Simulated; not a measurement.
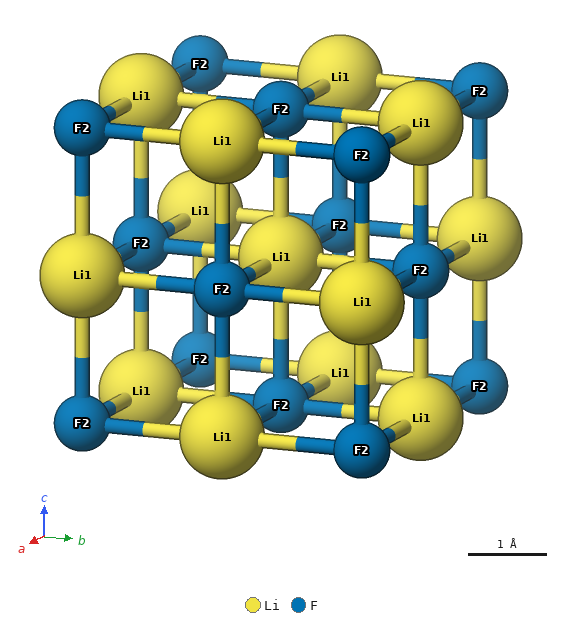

Figure 1. The structure as given in the input (ball-and-stick view of the cell 4 times as large as that of the calculation, set on its symmetry axes, seen slightly off an axis; atoms are numbered from 1 in the order of the input).

## Two runs on LiF

System: LiF (Fm-3m, 2 atoms in the cell).
Method of the first run: DFT PBE, scalar-relativistic, plane waves, PAW, no spin polarisation.

The structure was made by a generator, so it may or may not be a known phase. Text and figures count atoms from 1; the logs count them from 0 in places.

### The input, the first run
```yaml
crystal:
  lattice:
    - [0.0, 1.9491475094, 1.9491475094]
    - [1.9491475094, 0.0, 1.9491475094]
    - [1.9491475094, 1.9491475094, 0.0]
  atoms:
    - { symbol: Li, position: [0.5, 0.5, 0.5] }
    - { symbol: F, position: [0.0, 0.0, 0.0] }
basis:
  ecutwfc: 420
kpoints:
  mp_grid: { grid: [10, 10, 10] }
hamiltonian:
  xc: pbe
scf:
  occupations: { method: gaussian, width: 0.02 }
output:
  forces: true
  stress: true
  eigenvalues: true
```

Launched with:
```bash
dft run input.yaml --threads 1 --pin off --max-ram 3072MiB --backend cpu --events-out ev --progress --plain --runs-dir out
```

Hardware: 1 thread of AMD EPYC (Zen 5), 192 GiB of memory available, shared host.

### Output, shortened to warnings, some set-up lines, iterations and results (the first run)
```
Basis set: ecut = 420 eV, 283 PW (Γ), exchange–correlation on 40×40×40 points (8 copies of the dense FFT grid, shifted against one another)
Symmetry: 48 space group operations
k-points: 47 of 1000
Initial density: superposition of atomic densities (neutral atoms: chi_scale 0, normalization atom), corrected by the library's trained network
[...]
SCF iter   1: F=—  HF=-1016.107239 eV  |F-HF|=—  |Δ(HF+E_count)|=         —  Δρ=5.60e-4  dr2=7.78e-6  ethr=1.77e-3  ⟨swp⟩=5.7  Hψ=2634  notcnv=0
SCF iter   2: F=—  HF=-1016.107318 eV  |F-HF|=—  |Δ(HF+E_count)|=   7.83e-5  Δρ=5.46e-4  dr2=2.44e-5  ethr=7.78e-8  ⟨swp⟩=2.1  Hψ=1005  notcnv=0
SCF iter   3: F=—  HF=-1016.107338 eV  |F-HF|=—  |Δ(HF+E_count)|=   2.06e-5  Δρ=2.32e-4  dr2=2.19e-6  ethr=7.78e-8  ⟨swp⟩=2.0  Hψ=594  notcnv=0
SCF iter   4: F=—  HF=-1016.107372 eV  |F-HF|=—  |Δ(HF+E_count)|=   3.33e-5  Δρ=3.02e-4  dr2=8.13e-6  ethr=2.19e-8  ⟨swp⟩=2.0  Hψ=658  notcnv=0  recentre
SCF iter   5: F=—  HF=-1016.107363 eV  |F-HF|=—  |Δ(HF+E_count)|=   8.21e-6  Δρ=9.39e-5  dr2=1.71e-7  ethr=2.19e-8  ⟨swp⟩=2.0  Hψ=611  notcnv=0
SCF iter   6: F=—  HF=-1016.107369 eV  |F-HF|=—  |Δ(HF+E_count)|=   5.17e-6  Δρ=4.45e-5  dr2=1.04e-7  ethr=1.00e-9  ⟨swp⟩=5.0  Hψ=2002  notcnv=0
SCF iter   7: F=-1016.107369 eV  HF=-1016.107369 eV  |F-HF|=2.23e-8  |Δ(HF+E_count)|=   4.81e-7  Δρ=2.22e-5  dr2=4.27e-8  ethr=1.00e-9  ⟨swp⟩=4.6  Hψ=1899  notcnv=0
SCF 1 converged in 7 iterations: F = -1016.107369 eV  dr2 = 4.27e-8
SCF converged after 7 iterations
Free energy (F): -1016.107369 eV
Harris-Foulkes:  -1016.107369 eV  (|F-HF|=2.23e-8)
Internal energy: -1016.107369 eV  (E = F + TS)
E sigma→0 (E₀):  -1016.107369 eV
Fermi energy:    6.850512 eV
--- Per-component energies (eV) ---
  E_band       = -110.192658
  E_kinetic    = 232.056643
  E_local      = -612.518803  (includes V_loc(G=0)·N_el)
  E_nonlocal   = 40.600290
  E_hartree    = 213.632094
  E_xc         = -92.182182
  E_vxc        = -118.292771  (∫ρ·V_xc dr)
  E_paw        = -222.030892  (= ΣΔE_a)
  E_vpaw       = -79.298912  (= ΣTr[D̂ρ^β])
  E_aug_tail   = 0.002116  (compensation charges beyond the density's cutoff)
  E_ewald      = -575.666635
  E_smearing   = -0.000000  (= −TS)
  E_closure    = 0.000000  (closes the sum)
  Σ components = -1016.107369   (vs F -1016.107369, Δ=0.00e0)
--- Forces (eV/Å), atoms counted from 1 ---
  atom   1  Li     0.00000000    -0.00000000     0.00000000
  atom   2  F     -0.00000000     0.00000000     0.00000000
  max |Σ_I F_I| component: 2.99e-30 eV/Å
--- Stress (GPa, compression-positive) ---
       11.199181      -0.000000       0.000000
        0.000000      11.199181      -0.000000
        0.000000      -0.000000      11.199181
  P = ⅓ Tr σ = 11.1992 GPa (111.992 kbar)
```

For the second run the input was changed thus:
```diff
-  mp_grid: { grid: [10, 10, 10] }
+  mp_grid: { grid: [10, 9, 11] }
+  max_iter: 80
```

Predict how the results change.

The free energy of the second run is 0.05 meV per atom lower, which comes mainly from the change of mesh; a solver setting shouldn't move a converged energy. The number of SCF iterations is the same. The irreducible k-points go from 47 to 496.

### Output, shortened to warnings, some set-up lines, iterations and results (the second run)
```
Warning: crystal.symmetry: narrowed to the stabiliser of the k-point mesh — unitary ops 48 → 2; excluded 46 operations that carry a point of the 10×9×11 mesh (shift [0, 0, 0]) off the mesh (the run samples exactly the mesh kpoints.mp_grid names, as under crystal.symmetry.detect: false, and its converged state has the mesh's symmetry, not the crystal's; ε∞, the Born charges and the force constants …
Basis set: ecut = 420 eV, 283 PW (Γ), exchange–correlation on 40×40×40 points (8 copies of the dense FFT grid, shifted against one another)
Symmetry: 2 space group operations
k-points: 496 of 990
Initial density: superposition of atomic densities (neutral atoms: chi_scale 0, normalization atom), corrected by the library's trained network
[...]
SCF iter   1: F=—  HF=-1016.107311 eV  |F-HF|=—  |Δ(HF+E_count)|=         —  Δρ=6.21e-4  dr2=1.56e-5  ethr=1.77e-3  ⟨swp⟩=5.8  Hψ=28027  notcnv=0
SCF iter   2: F=—  HF=-1016.107409 eV  |F-HF|=—  |Δ(HF+E_count)|=   9.81e-5  Δρ=3.84e-4  dr2=9.28e-6  ethr=1.56e-7  ⟨swp⟩=2.0  Hψ=10433  notcnv=0
SCF iter   3: F=—  HF=-1016.107487 eV  |F-HF|=—  |Δ(HF+E_count)|=   7.74e-5  Δρ=8.73e-4  dr2=6.84e-5  ethr=9.28e-8  ⟨swp⟩=2.0  Hψ=8825  notcnv=0  recentre
SCF iter   4: F=—  HF=-1016.107454 eV  |F-HF|=—  |Δ(HF+E_count)|=   3.26e-5  Δρ=1.36e-4  dr2=4.10e-7  ethr=9.28e-8  ⟨swp⟩=2.0  Hψ=6448  notcnv=0
SCF iter   5: F=—  HF=-1016.107464 eV  |F-HF|=—  |Δ(HF+E_count)|=   9.73e-6  Δρ=9.33e-5  dr2=5.25e-7  ethr=4.10e-9  ⟨swp⟩=2.1  Hψ=6903  notcnv=0
SCF iter   6: F=—  HF=-1016.107465 eV  |F-HF|=—  |Δ(HF+E_count)|=   1.71e-6  Δρ=4.67e-5  dr2=1.85e-7  ethr=4.10e-9  ⟨swp⟩=2.0  Hψ=5954  notcnv=0
SCF iter   7: F=-1016.107465 eV  HF=-1016.107465 eV  |F-HF|=9.84e-9  |Δ(HF+E_count)|=   2.60e-8  Δρ=1.18e-5  dr2=1.28e-8  ethr=1.00e-9  ⟨swp⟩=4.7  Hψ=19733  notcnv=0
SCF 1 converged in 7 iterations: F = -1016.107465 eV  dr2 = 1.28e-8
SCF converged after 7 iterations
Free energy (F): -1016.107465 eV
Harris-Foulkes:  -1016.107465 eV  (|F-HF|=9.84e-9)
Internal energy: -1016.107465 eV  (E = F + TS)
E sigma→0 (E₀):  -1016.107465 eV
Fermi energy:    6.850641 eV
--- Per-component energies (eV) ---
  E_band       = -110.191537
  E_kinetic    = 232.052695
  E_local      = -612.516275  (includes V_loc(G=0)·N_el)
  E_nonlocal   = 40.602694
  E_hartree    = 213.630604
  E_xc         = -92.181317
  E_vxc        = -118.291669  (∫ρ·V_xc dr)
  E_paw        = -222.031347  (= ΣΔE_a)
  E_vpaw       = -79.299311  (= ΣTr[D̂ρ^β])
  E_aug_tail   = 0.002116  (compensation charges beyond the density's cutoff)
  E_ewald      = -575.666635
  E_smearing   = -0.000000  (= −TS)
  E_closure    = 0.000000  (closes the sum)
  Σ components = -1016.107465   (vs F -1016.107465, Δ=0.00e0)
--- Forces (eV/Å), atoms counted from 1 ---
  atom   1  Li     0.00000000     0.00000000     0.00000000
  atom   2  F      0.00000000     0.00000000     0.00000000
  max |Σ_I F_I| component: 0.00e0 eV/Å
--- Stress (GPa, compression-positive) ---
       11.201112      -0.000058      -0.000569
       -0.000058      11.202874      -0.000364
       -0.000569      -0.000364      11.201614
  P = ⅓ Tr σ = 11.2019 GPa (112.019 kbar)
```

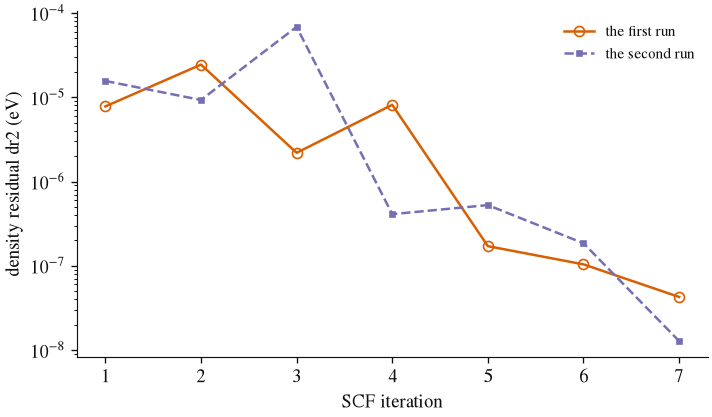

Figure 2. Convergence of the two runs: density residual dr2 against the SCF iteration. The first run takes 7 iterations in all, and the second run takes 7.

### The two runs side by side

```tsv
quantity	the first run	the second run
outcome	converged	converged
free energy per atom (eV)	−508.0537	−508.0537
gap on the mesh (eV)	10.02	10.02
pressure (GPa)	11.20	11.20
largest force (eV/Å)	0.000	0.000
SCF iterations	7	7
irreducible k-points	47	496
plane waves at Γ	283	283
```

For the first run: The cell is under a pressure of 11.2 GPa at this level, so it is not at its volume of zero pressure. For the second run: The input was spoiled on purpose: a mesh that breaks the symmetry (`kpoints.mp_grid.grid`). It hardly changed the energy here: the run converged to that of the sound run within 1 meV per atom. Warnings: the k-point mesh lowers the symmetry that the run can use.

Time and hardware: of two timed runs behind this (inputs of 2 atoms), the shorter needed 0.48 s of wall time and the longer 2.2 s, on one thread of AMD EPYC 9R45 (Zen 5). Of these: PBE single point, 0.48 s. The machines were shared with other jobs. The program was a development build.
